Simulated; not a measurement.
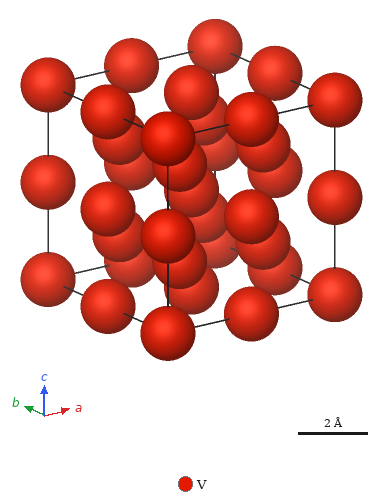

Starting frame of a dynamics run of a 16-atom cell of V. The cell was cut from the bcc crystal. The picture is a spheres-only view of the simulation cell, seen from a free direction.

Method: DFT PBE-D3(BJ), scalar-relativistic, plane waves, PAW.

The input:
```yaml
crystal:
  lattice:
    - [6.04, 0.0, 0.0]
    - [0.0, 6.04, 0.0]
    - [0.0, 0.0, 6.04]
  atoms:
    - { symbol: V, position: [0.0, 0.0, 0.0] }
    - { symbol: V, position: [0.5, 0.0, 0.0] }
    - { symbol: V, position: [0.0, 0.5, 0.0] }
    - { symbol: V, position: [0.0, 0.0, 0.5] }
    - { symbol: V, position: [0.25, 0.25, 0.25] }
    - { symbol: V, position: [0.5, 0.5, 0.0] }
    - { symbol: V, position: [0.5, 0.0, 0.5] }
    - { symbol: V, position: [0.75, 0.25, 0.25] }
    - { symbol: V, position: [0.0, 0.5, 0.5] }
    - { symbol: V, position: [0.25, 0.75, 0.25] }
    - { symbol: V, position: [0.25, 0.25, 0.75] }
    - { symbol: V, position: [0.5, 0.5, 0.5] }
    - { symbol: V, position: [0.75, 0.75, 0.25] }
    - { symbol: V, position: [0.75, 0.25, 0.75] }
    - { symbol: V, position: [0.25, 0.75, 0.75] }
    - { symbol: V, position: [0.75, 0.75, 0.75] }
basis:
  ecutwfc: 420.0
kpoints:
  mp_grid: { grid: [2, 2, 2] }
hamiltonian:
  xc: pbe
  dispersion: d3bj
scf:
  occupations: { method: fermi_dirac, width: 0.24 }
  lower_state_search: "off"
md:
  timestep: 3
  n_steps: 280
  ensemble: nvt_langevin
  temperature: 300.0
  initial_velocities: maxwell_boltzmann
  seed: 665927
  friction: 0.02
  temperature_schedule: [{ n_steps: 280, end_temperature: 2800.0 }]
```

Command:
```bash
dft run input.yaml --threads 2 --pin off --max-ram 5120MiB --backend cpu --events-out ev --progress --plain --runs-dir out
```

What does the trajectory do?

Answer. Under the programmed temperature the kinetic temperature goes from 310 K (first eighth) to 2128 K (last eighth), with a peak of 2644 K. The potential energy in the second half lies on average 234 meV per atom above the first frame. Root-mean-square distances from the starting positions over the second half, with the common drift of all atoms taken out: V 0.26 Å. That is small against the typical shortest distance between atoms in the first frame, about 2.6 Å: the atoms vibrate about their sites and the arrangement holds.

Along the run (each row but the first and the last is the mean over the interval that it begins):

| time (fs) | potential energy (meV/atom) | T (K) |
| --- | --- | --- |
| 0.0 | 0.0 | 281 |
| 105.0 | 60.3 | 566 |
| 210.0 | 106.7 | 1068 |
| 315.0 | 165.0 | 1339 |
| 420.0 | 172.6 | 1399 |
| 525.0 | 255.5 | 1717 |
| 630.0 | 242.3 | 2150 |
| 735.0 | 262.4 | 2125 |
| 840.0 | 300.4 | 1855 |

The paths of the atoms, magnified 2 times:

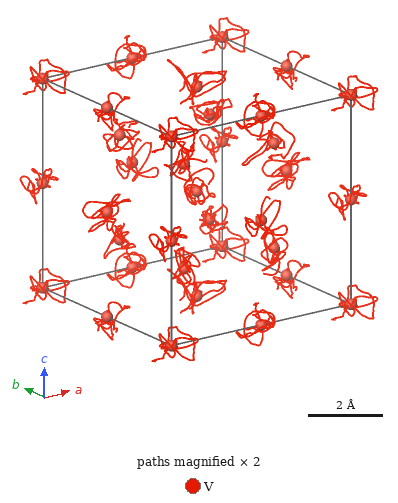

Limits of the set-up: the k-point mesh may be coarse for a cell with partly filled bands.

Time and hardware: the PBE-D3(BJ) dynamics run behind this (16 atoms in its input) took 33 min (wall time) on 2 threads of Arm Neoverse V1. The host was shared, so the time is rough. The program was a development build.
